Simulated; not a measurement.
AlGa₃N₄ (space group R-3m, No. 166). Coordinates: coordinates from a relaxation with DFT PBE, scalar-relativistic, plane waves, PAW; the starting structure was generated, so it need not be a known form of this composition.

```cif
data_structure
_symmetry_space_group_name_H-M 'P 1'
_symmetry_Int_Tables_number 1
_cell_length_a 3.0852
_cell_length_b 3.0852
_cell_length_c 31.2307
_cell_angle_alpha 90.000
_cell_angle_beta 90.000
_cell_angle_gamma 120.000
_cell_volume 257.44
loop_
_atom_site_label
_atom_site_type_symbol
_atom_site_fract_x
_atom_site_fract_y
_atom_site_fract_z
_atom_site_occupancy
Al1 Al 0.66667 0.33333 0.83333 1
Ga1 Ga 0.33333 0.66667 0.90924 1
Ga2 Ga 0.00000 0.00000 0.75742 1
Ga3 Ga 0.00000 0.00000 0.00000 1
N1 N 0.33333 0.66667 0.96626 1
N2 N 0.00000 0.00000 0.70040 1
N3 N 0.33333 0.66667 0.79690 1
N4 N 0.00000 0.00000 0.86976 1
Al2 Al 0.33333 0.66667 0.16667 1
Ga4 Ga 0.00000 0.00000 0.24258 1
Ga5 Ga 0.66667 0.33333 0.09076 1
Ga6 Ga 0.66667 0.33333 0.33333 1
N5 N 0.00000 0.00000 0.29960 1
N6 N 0.66667 0.33333 0.03374 1
N7 N 0.00000 0.00000 0.13024 1
N8 N 0.66667 0.33333 0.20310 1
Al3 Al 0.00000 0.00000 0.50000 1
Ga7 Ga 0.66667 0.33333 0.57591 1
Ga8 Ga 0.33333 0.66667 0.42409 1
Ga9 Ga 0.33333 0.66667 0.66667 1
N9 N 0.66667 0.33333 0.63293 1
N10 N 0.33333 0.66667 0.36707 1
N11 N 0.66667 0.33333 0.46357 1
N12 N 0.33333 0.66667 0.53643 1
```

Describe the stacking along c, with columns A (0, 0), B (1/3, 2/3), C (2/3, 1/3) of the hexagonal mesh.

Ga(A) – N(C) – Ga(C) – N(A) – Al(B) – N(C) – Ga(A) – N(A) – Ga(C) – N(B) – Ga(B) – N(C) – Al(A) – N(B) – Ga(C) – N(C) – Ga(B) – N(A) – Ga(A) – N(B) – Al(C) – N(A) – Ga(B) – N(B) (24 layers in 31.23 Å).

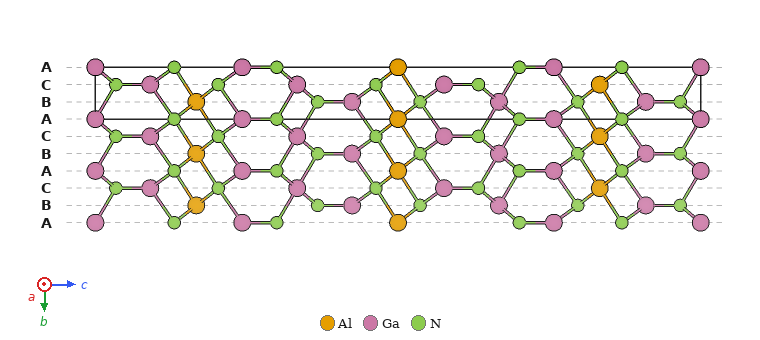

The picture looks along a close-packed row of the hexagonal mesh; c points to the right. The dashed lines mark the three columns A (0, 0), B (1/3, 2/3) and C (2/3, 1/3). The sequence starts with the first layer at or above the cell's origin.

Cost: the PBE cell relaxation behind this (8 atoms in its input) took 1.8 min (wall time) on one thread of Intel Xeon 6975P-C (Granite Rapids), with a peak memory of 0.78 GiB. Command: `dft run input.yaml --threads 1 --pin off --max-ram 2560MiB --backend cpu --events-out ev --progress --plain --runs-dir out`. The host was shared with other jobs. The program was a development build.
